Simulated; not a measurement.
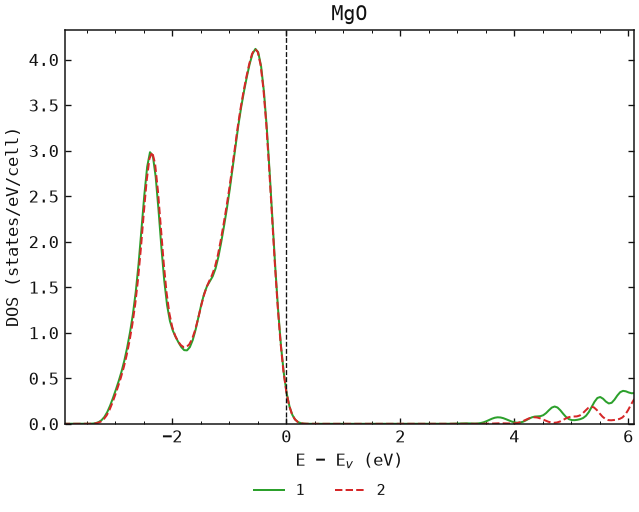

Total densities of states of MgO, space group R3m, 2 atoms in the cell, zincblende type, epitaxial (111) strain +4.1%, by two methods on the same cell. The curves are built from the levels of the k mesh with Gaussians 0.3 eV wide, which also blur the band edges. Each is counted from its own valence-band top.

Q: Which curve is which? The methods: PBE, r2SCAN.

A: 1 is PBE; 2 is r2SCAN. PBE gives a gap of 3.11 eV and r2SCAN gives a gap of 3.76 eV.

Settings. PBE: DFT, PBE, plane waves, PAW, no spin polarisation, 10×10×10 k mesh, 420 eV cutoff, Fermi-Dirac smearing of 0.02 eV. r2SCAN: DFT, r2SCAN, plane waves, PAW, no spin polarisation, 10×10×10 k mesh, 500 eV cutoff.

Wall time of the runs with 2 atoms in the input: PBE single point, 2 s; r2SCAN single point, 3.8 s. They ran on 4 threads (processor not recorded). This isn't a like-for-like benchmark. The program was a development build.
